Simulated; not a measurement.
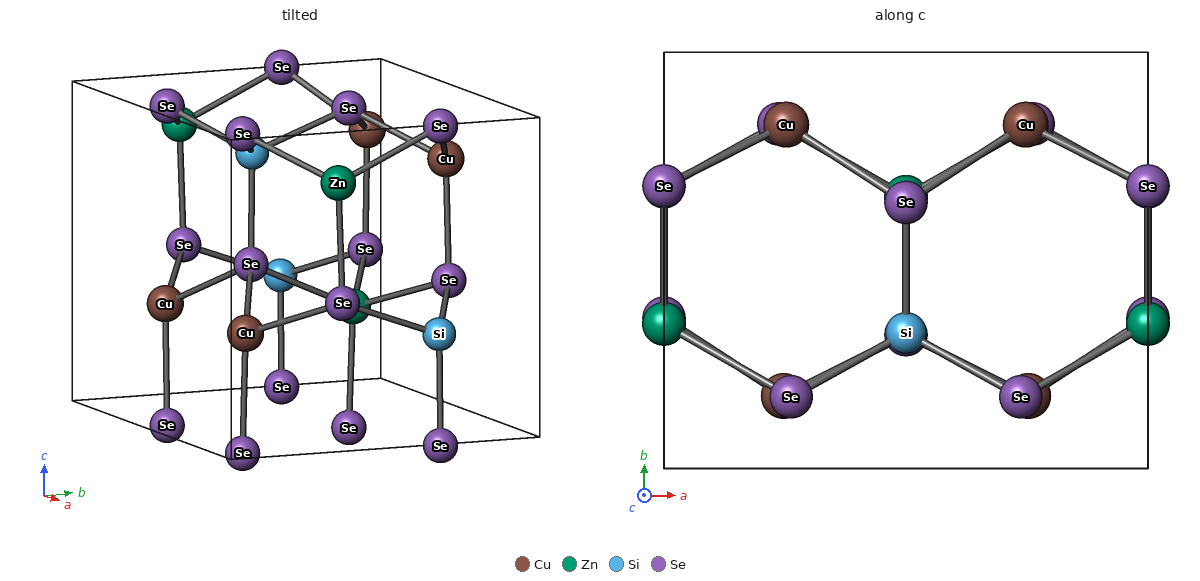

An orthographic ball-and-stick view of the structure, slightly off an axis and along the c axis. The outline marks the conventional unit cell. Cell: a = 7.81 Å, b = 6.72 Å, c = 6.45 Å, α = 90.00°, β = 90.00°, γ = 90.00°.

The picture shows a generated cell, made by putting these elements into a known structure type (the compound may or may not exist in this form); the geometry isn't optimised. It went into a calculation with the program.

Explain the picture.

Answer. The structure is one of ZnCu$_{2}$SiSe$_{4}$. It belongs to space group Pmn2_1 (No. 31) and has a primitive orthorhombic lattice. Atoms per cell: 16 (2 Zn, 4 Cu, 2 Si, 8 Se). Each Cu has four Se in a tetrahedral arrangement at about 2.4 Å. Each Zn atom is coordinated by four Se in a tetrahedral arrangement at about 2.4 Å. About every Si there are four Se in a tetrahedral arrangement at about 2.2 Å. Each Se atom is coordinated by two Cu, one Zn and one Si in a distorted tetrahedral arrangement (about 2.4 Å to Cu, 2.5 Å to Zn, 2.2 Å to Si). The bonds build a three-dimensional framework.

Setup: DFT, PAW plane waves, PBE; an energy cutoff of 420 eV, 4×4×4 k-mesh, Gaussian smearing of 0.01 eV, no spin polarisation.

Is it conducting or gapped at this level?

Answer. A semiconductor at this level, with a gap of 0.64 eV on the k-mesh.

What are the atomic charges by Bader's partition?

Answer. Zn +0.75 e; Cu +0.36 e; Si +2.17 e; Se -0.91 e.

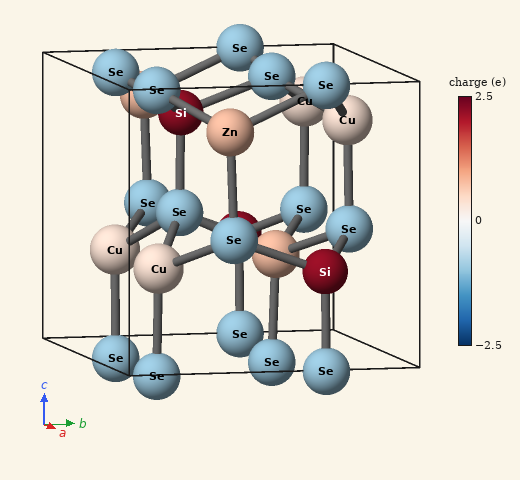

The atoms coloured by those charges. The run's cell of 16 atoms is drawn.

Has the structure come to rest?

Answer. No. The largest force is 1.19 eV/Å, on Se. The pressure is 3.2 GPa, so the cell would expand.

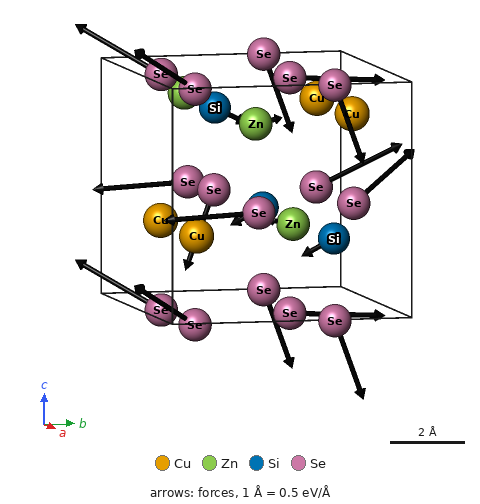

The forces as arrows. The run's cell of 16 atoms is drawn.

The run behind this (16 atoms in its input) took 3.9 min of wall time on one thread (processor not recorded). The program was a development build.
